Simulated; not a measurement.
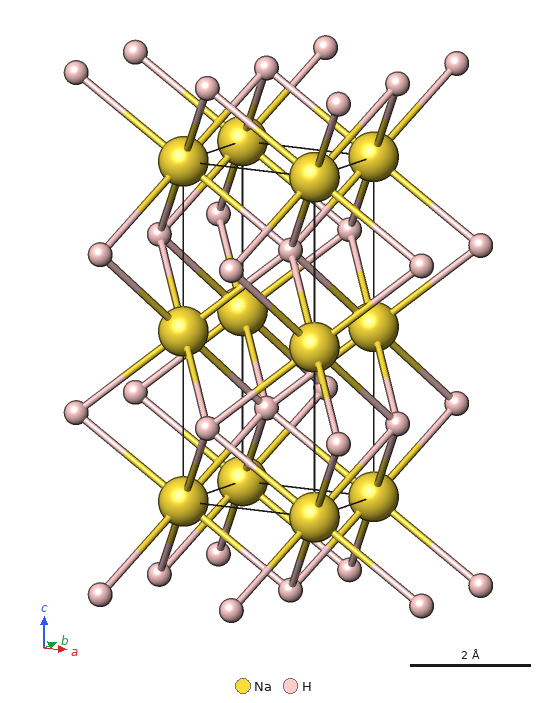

We look at a ball-and-stick model of the crystal slightly off an axis. Thin lines show the conventional unit cell, with boundary atoms drawn in all their periodic places. Bonded neighbours in the next cells are drawn too.

NaH, nickel arsenide (NiAs) type, space group P6_3/mmc (No. 194), a = 3.270 Å, b = 3.270 Å, c = 5.745 Å, α = 90.00°, β = 90.00°, γ = 120.00°. The structure comes from a structure type filled with these elements by a generator (whether the compound takes this form wasn't checked). The cell was then strained or its atoms displaced on purpose. It went into a calculation with the program.

This one geometry was computed with an electronic-structure code (DFT, plane waves, PAW) at three levels of theory: r2SCAN, PBE and HSE06. It was relaxed with r2SCAN and then strained.

How does the band gap change with the level of theory?

Answer. PBE: a gap of 3.47 eV, indirect; r2SCAN: a gap of 4.07 eV, indirect; HSE06: a gap of 4.53 eV, indirect.

Collect the results in a table.

Answer.
| level | cutoff (eV) | k-mesh of the run's cell | gap (eV) | pressure (GPa) |
| --- | --- | --- | --- | --- |
| r2SCAN | 500 | 12×12×4 | 4.07 | 1.1 |
| PBE | 420 | 12×12×4 | 3.47 | 1.8 |
| HSE06 | 420 | 6×6×4 | 4.53 | 1.3 |

Gaps are taken on the k-mesh, the band path or extra points of each run.

Wall-clock times with 4 atoms in the input: PBE single point, 2.1 s; r2SCAN single point, 4.7 s; HSE06 single point, 72 s. They ran on 4 threads (processor not recorded). Launch command: `dft run input.yaml --threads 4 --pin off --max-ram 3686MiB --backend cpu --events-out ev --progress --plain --runs-dir out`. Each time covers all that its run computed. The program was a development build.
